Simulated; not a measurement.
## ZnO: band-structure calculation

System: ZnO (P6₃mc, 4 atoms in the cell).
Method: DFT, PBE, plane waves, PAW, no spin polarisation.

The structure was built on a prototype by a generator. The geometry comes from this level: r2SCAN (a point of a series of strains).

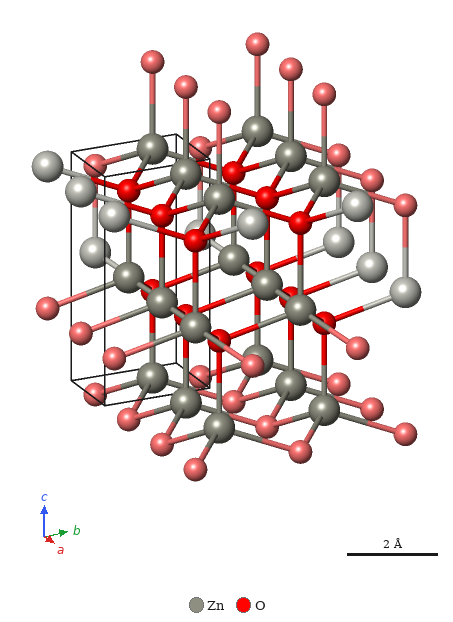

Fig. 1: The input geometry (ball-and-stick view of the cell of the calculation, repeated 3 × 2 × 1, seen slightly off an axis; neighbours outside the cell are drawn fainter).

**Input**
```yaml
crystal:
  lattice:
    - [3.2353408696, 0.0, 0.0]
    - [-1.6176704348, 2.801887383, 0.0]
    - [0.0, 0.0, 5.2109518453]
  atoms:
    - { symbol: Zn, position: [0.3333333333, 0.6666666667, -0.0023477531] }
    - { symbol: Zn, position: [0.6666666667, 0.3333333333, 0.4976522469] }
    - { symbol: O, position: [0.3333333333, 0.6666666667, 0.3773477531] }
    - { symbol: O, position: [0.6666666667, 0.3333333333, 0.8773477531] }
kpoints:
  mp_grid: { grid: [12, 12, 6] }
  band_path:
    path:
      - [0.0, 0.0, 0.0]
      - [0.5, 0.0, 0.0]
      - [0.3333333333, 0.3333333333, 0.0]
      - [0.0, 0.0, 0.5]
      - [0.5, 0.0, 0.5]
      - [0.3333333333, 0.3333333333, 0.5]
    npoints: 1
hamiltonian:
  xc: pbe
scf:
  occupations: { method: fermi_dirac, width: 0.02 }
  n_extra_bands: 5
output:
  forces: true
  stress: true
  eigenvalues: true
```

Run on 2 threads of an x86-64 CPU, shared host.

**The program's output**
```
scf.n_extra_bands = 5 over 18 filled bands (N_el = 36.0): the run solves 23 bands
Engine: dft, x86_64-unknown-linux-gnu
Pseudopotentials: kind: paw
Pseudopotential: Zn, paw, valence charge 12, recommended cutoff 420 eV (normal), Zn.paw
Pseudopotential: O, paw, valence charge 6, recommended cutoff 420 eV (normal), O.paw
Functional definition: PBE
  parameter kappa = 0.804
  parameter beta = 0.06672455060314922
  exchange = pbe_x(kappa = kappa, mu = beta*pi^2/3)
  correlation = pbe_c(beta = beta)
Crystal: 4 atoms, lattice volume = 47.238 Å³
Basis set: ecut = 420 eV, 941 PW (Γ), exchange–correlation on 48×48×72 points (8 copies of the dense FFT grid, shifted against one another)
Bands: 23, of which v1, the nominal top of the filled ones, is band 18 counted from 1 (17 counted from 0)
Symmetry: 12 space group operations
Space group: P63mc (ITA 186), of the structure as read, at distance tolerance 3.6e-5 Å
k-points: 76 of 864 (time reversal used)
Non-local potential: Zn, projectors of the file, l = 0: 2, l = 1: 2, l = 2: 3, l = 3: 1
Non-local potential: O, projectors of the file, l = 0: 2, l = 1: 2, l = 2: 1
PAW form: soft (Blöchl's): semilocal exchange-correlation on the pseudo side does not see the compensation charge
PAW one-centre angular grid: Zn, 590 points (default); XC on 64 Gauss nodes
PAW one-centre angular grid: O, 110 points (default); XC on 64 Gauss nodes
Initial density: superposition of atomic densities (neutral atoms: chi_scale 0, normalization atom), corrected by the library's trained network
Initial wavefunctions: pseudopotential atomic-orbital guess
Functional: x = pbe(κ = 0.804, μ = 0.2195149727645171), c = pbe(β = 0.06672455060314922)
SCF iter   1: F=—  HF=-7773.653993 eV  |F-HF|=—  |Δ(HF+E_count)|=         —  Δρ=6.76e-4  dr2=6.44e-5  ethr=1.77e-3  ⟨swp⟩=6.0  Hψ=7916  notcnv=0
preconditioner: auto → Resta (q_TF=auto, 2.608 Å⁻¹)  ε∞=6.8  [insulator: Δε(μ)=0.810 eV  Ē_g=13.493 eV  σ=0.020 eV  W_gap=1.00  n_scr=22 (ndim 8)  ℏωp=32.4 eV  f_vac=0.033  D(μ)=0.00/eV (n_scr^D=0)  ε∞_Penn≈6.8]
SCF iter   2: F=—  HF=-7773.655278 eV  |F-HF|=—  |Δ(HF+E_count)|=   1.29e-3  Δρ=4.14e-4  dr2=2.77e-5  ethr=1.79e-7  ⟨swp⟩=2.9  Hψ=4497  notcnv=0  defer=3
SCF iter   3: F=—  HF=-7773.655357 eV  |F-HF|=—  |Δ(HF+E_count)|=   7.93e-5  Δρ=2.35e-4  dr2=1.12e-5  ethr=7.70e-8  ⟨swp⟩=2.0  Hψ=2884  notcnv=0  defer=4
SCF iter   4: F=—  HF=-7773.655394 eV  |F-HF|=—  |Δ(HF+E_count)|=   3.67e-5  Δρ=1.07e-4  dr2=2.31e-6  ethr=3.11e-8  ⟨swp⟩=2.0  Hψ=2840  notcnv=0  defer=4
SCF iter   5: F=—  HF=-7773.655403 eV  |F-HF|=—  |Δ(HF+E_count)|=   8.42e-6  Δρ=2.95e-5  dr2=2.29e-7  ethr=6.40e-9  ⟨swp⟩=2.0  Hψ=2929  notcnv=0  defer=4
SCF iter   6: F=-7773.655403 eV  HF=-7773.655403 eV  |F-HF|=3.83e-8  |Δ(HF+E_count)|=   6.12e-7  Δρ=1.47e-5  dr2=7.59e-8  ethr=2.78e-10  ⟨swp⟩=6.5  Hψ=8002  notcnv=0
SCF 1 converged in 6 iterations: F = -7773.655403 eV  dr2 = 7.59e-8
  greatest PAW one-centre occupation: 0.987 electrons in one spin orbital (limit 2), on the Zn atom at site 1 (counted from 0), in its partial waves of l = 2
```

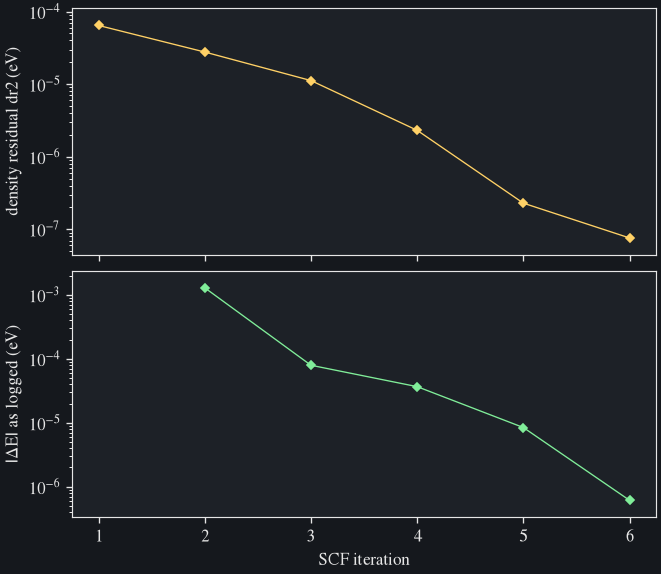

Fig. 2: Convergence of the self-consistent field: density residual dr2 and size of the energy change against the SCF iteration. The residual falls at every step.

```
NSCF: frozen V_eff on 6 k-points
SCF converged after 6 iterations
Free energy (F): -7773.655403 eV
Harris-Foulkes:  -7773.655403 eV  (|F-HF|=3.83e-8)
Internal energy: -7773.655403 eV  (E = F + TS)
E sigma→0 (E₀):  -7773.655403 eV
Fermi energy:    7.757491 eV
--- Per-component energies (eV) ---
  E_band       = 68.826804
  E_kinetic    = 612.399085
  E_local      = -3991.604654  (includes V_loc(G=0)·N_el)
  E_nonlocal   = 1335.451507
  E_hartree    = 1641.053896
  E_xc         = -420.215794
  E_vxc        = -290.214847  (∫ρ·V_xc dr)
  E_paw        = -3980.479357  (= ΣΔE_a)
  E_vpaw       = -879.312671  (= ΣTr[D̂ρ^β])
  E_aug_tail   = 0.004192  (compensation charges beyond the density's cutoff)
  E_ewald      = -2970.264277
  E_smearing   = -0.000000  (= −TS)
  E_closure    = 0.000000  (closes the sum)
  Σ components = -7773.655403   (vs F -7773.655403, Δ=0.00e0)
--- Forces (eV/Å), atoms counted from 1 ---
  atom   1  Zn    -0.00000000    -0.00000000     0.00316213
  atom   2  Zn     0.00000000     0.00000000     0.00316213
  atom   3  O     -0.00000000     0.00000000    -0.00319923
  atom   4  O     -0.00000000    -0.00000000    -0.00319923
  max |Σ_I F_I| component: 7.42e-5 eV/Å
--- Stress (GPa, compression-positive) ---
        6.021167       0.000000       0.000000
       -0.000000       6.021167      -0.000000
        0.000000       0.000000       6.163699
  P = ⅓ Tr σ = 6.0687 GPa (60.687 kbar)
--- Band table (eV; the first three rows and the last of 76) ---
  k-point 0: bands = ["-10.7983", "-10.0621", "1.5977", "1.5977", "1.6511", "1.6604", "1.7916", "1.7916", "2.7995", "2.7995", "3.0127", "3.0127", "3.2920", "6.5430", "6.5430", "7.2502", "7.3430", "7.3430", "8.1512", "12.6092", "15.5770", "20.3008", "20.3008"]
  k-point 1: bands = ["-10.7516", "-10.1141", "1.5482", "1.5992", "1.6046", "1.6046", "1.7717", "1.7717", "2.8191", "2.8191", "3.0045", "3.0045", "3.6001", "6.5975", "6.5975", "6.6974", "7.2907", "7.2907", "8.7934", "12.3678", "15.7922", "20.3041", "20.3041"]
  k-point 2: bands = ["-10.6221", "-10.2542", "1.4063", "1.4817", "1.6276", "1.6276", "1.7233", "1.7233", "2.8689", "2.8689", "2.9768", "2.9768", "4.2874", "5.9037", "6.7462", "6.7462", "7.1465", "7.1465", "9.7990", "11.7232", "16.4196", "18.8732", "20.3691"]
  k-point 75: bands = ["-9.9212", "-9.9212", "1.5763", "1.5763", "1.8089", "1.8089", "2.3702", "2.3702", "2.8056", "2.8056", "3.3356", "3.3356", "3.6159", "3.6159", "4.6303", "4.6303", "6.0839", "6.0839", "15.3756", "15.3756", "15.3846", "15.3846", "16.2321"]
```

**File bands.tsv**
```
# k_distance	band_0	band_1	band_2	band_3	band_4	band_5	band_6	band_7	band_8	band_9	band_10	band_11	band_12	band_13	band_14	band_15	band_16	band_17	band_18	band_19	band_20	band_21	band_22
# fermi_ev = 7.757491
# lock_threshold_ev = 1e-6
# [0, 0, 0] at k_distance = 0.000000
# [0.5, 0, 0] at k_distance = 1.121242
# [0.3333333333, 0.3333333333, 0] at k_distance = 1.768591
# [0, 0, 0.5] at k_distance = 3.196775
# [0.5, 0, 0.5] at k_distance = 4.318017
# [0.3333333333, 0.3333333333, 0.5] at k_distance = 4.965366
# levels_relative_to = fermi_ev
# free_energy_ev = -7773.655403
# largest_residual_norms_ev = 6.507e-4 8.124e-4 7.077e-4 8.267e-4 7.266e-4 8.199e-4 9.122e-4 1.221e-3 2.027e-4 8.148e-4 4.738e-4 7.322e-4 1.076e-3 6.235e-4 8.145e-4 9.586e-4 1.044e-3 1.301e-3 7.231e-4 9.513e-4 8.203e-4 1.016e-3 3.062e-3
0.000000	-18.555787	-17.819579	-6.159837	-6.159837	-6.106377	-6.097114	-5.965918	-5.965918	-4.957946	-4.957946	-4.744809	-4.744809	-4.465493	-1.214536	-1.214536	-0.507252	-0.414511	-0.414511	0.393680	4.851675	7.819521	12.543273	12.543273
1.121242	-17.856877	-17.631067	-6.390191	-6.198157	-5.898184	-5.517185	-5.487805	-5.356277	-4.922213	-4.783613	-4.695926	-4.621165	-4.149426	-3.994640	-3.259741	-2.700660	-1.710547	-1.266062	5.408046	6.474776	7.197999	8.160800	10.219553
1.768591	-17.689481	-17.689481	-6.200378	-5.802957	-5.802957	-5.451675	-5.154447	-5.154447	-5.033458	-4.894799	-4.878675	-4.878675	-4.185668	-3.955654	-3.955654	-2.346596	-2.346596	-2.165763	7.278943	7.339490	7.339490	7.766304	10.408032
3.196775	-18.198343	-18.198343	-6.368545	-6.368545	-6.088430	-6.088430	-6.088430	-6.088430	-4.829255	-4.829255	-4.829255	-4.829255	-2.666066	-2.666066	-0.810288	-0.810288	-0.810288	-0.810288	3.063118	3.063118	9.696654	9.696654	12.824468
4.318017	-17.735045	-17.735045	-6.574657	-6.574657	-5.666718	-5.666718	-5.599546	-5.599546	-4.758517	-4.758517	-4.669398	-4.669398	-4.193758	-4.193758	-1.938438	-1.938438	-1.798349	-1.798349	5.326735	5.326735	8.064412	8.064412	10.920662
4.965366	-17.678730	-17.678730	-6.181144	-6.181144	-5.948596	-5.948596	-5.387278	-5.387278	-4.951892	-4.951892	-4.421861	-4.421861	-4.141582	-4.141582	-3.127167	-3.127167	-1.673611	-1.673611	7.618133	7.618133	7.627071	7.627071	8.474602
```

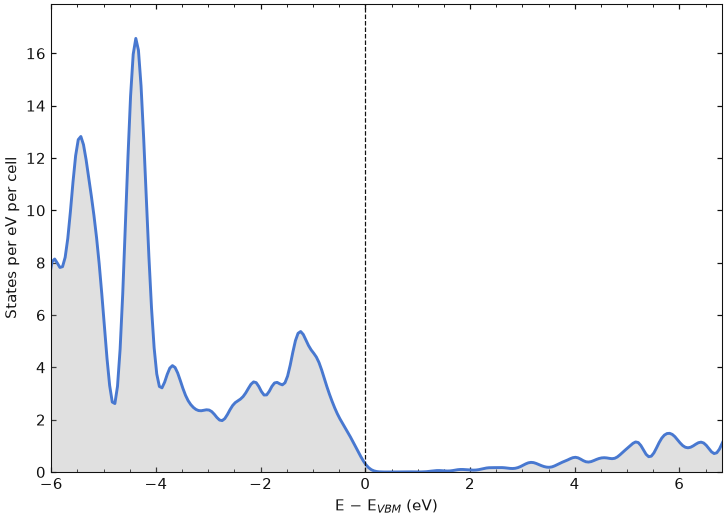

Fig. 3: Density of states (the curve is built from the levels of the k mesh with Gaussians 0.3 eV wide, which also blur the band edges), with energies from the valence-band top. There is a gap of 0.81 eV on the k-point mesh. Small ripples come from the finite k-point mesh.

**Results in brief**

```tsv
quantity	value
outcome	converged
space group (tolerance 0.01 Å)	P6₃mc (186)
electrons treated	36
free energy	−7773.6554 eV
Fermi energy	7.757 eV
gap on the k-point mesh	0.81 eV
pressure	6.07 GPa
largest force (length of the vector)	0.003 eV/Å
wall time	4.4 s (CPU time 8.5 s)
peak memory	0.53 GiB
```

**Notes**

The cell is under a pressure of 6.1 GPa at this level, so it is not at its volume of zero pressure.
